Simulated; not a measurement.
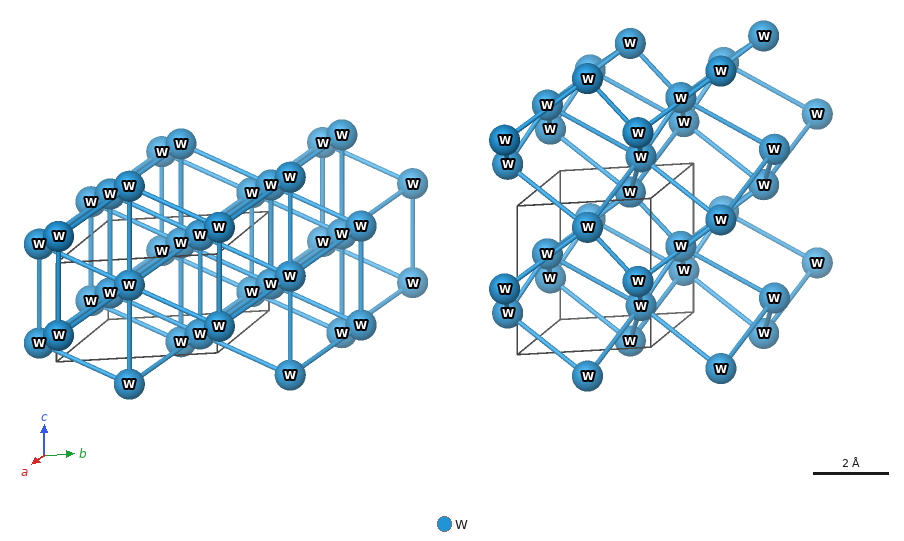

Two geometries of crystalline W (built on the trigonal selenium_152 type) (coarse preliminary run), drawn at one scale. One is the start of a relaxation, the other its converged end. Style: ball-and-stick. Shown: the cell of the calculation, repeated 2 × 2 × 2 with one cell outlined, slightly off an axis.

Level of theory: DFT PBEsol, scalar-relativistic, plane waves, PAW. Settings: plane-wave cutoff 420 eV; k-point mesh 6 × 6 × 4; occupations gaussian; smearing width 0.1 eV; no spin polarisation; cell and atoms relaxed; force threshold 0.04 eV/Å; at most 70 steps.

**Which of the two is the end point?**

The left one is the relaxed one. Case: trigonal selenium type (P3_121, No. 152). The largest moves relative to the cell, 0.48 Å, are those of W atoms. The drawn cell changes as follows: a = b 3.675 → 4.432 Å (+20.6 %), c 4.169 → 2.773 Å (−33.5 %); the volume changes by −3.2 %. Some distances before and after: W–W 4.169 → 2.773 Å, W–W 1.997 → 2.721 Å, W–W 3.762 → 3.157 Å, W–W 2.892 → 2.721 Å. Bond angles that change, for instance: W–W–W 103.1° → 70.9°, W–W–W 78.9° → 109.1°, W–W–W 99.0° → 70.9°. The space group (tolerance 0.01 Å) goes from P3_121 (No. 152) to R-3m (No. 166). The energy falls by 4534 meV per atom in 14 accepted moves (17 points after the start). The largest force component goes from 18 to under 0.0001 eV/Å. The pressure goes from 96.37 to 0.02 GPa. The line search rejected the trial step at point 10 of the run, counted from 0. The SCF was repeated twice at an unchanged geometry on a basis and grid sized afresh for the cell, which shifted the energy by 17.8 meV per atom at most. The run took roughly 60 core-seconds on a shared host.

Limits of the set-up: the k-point mesh may be coarse for a cell with partly filled bands.
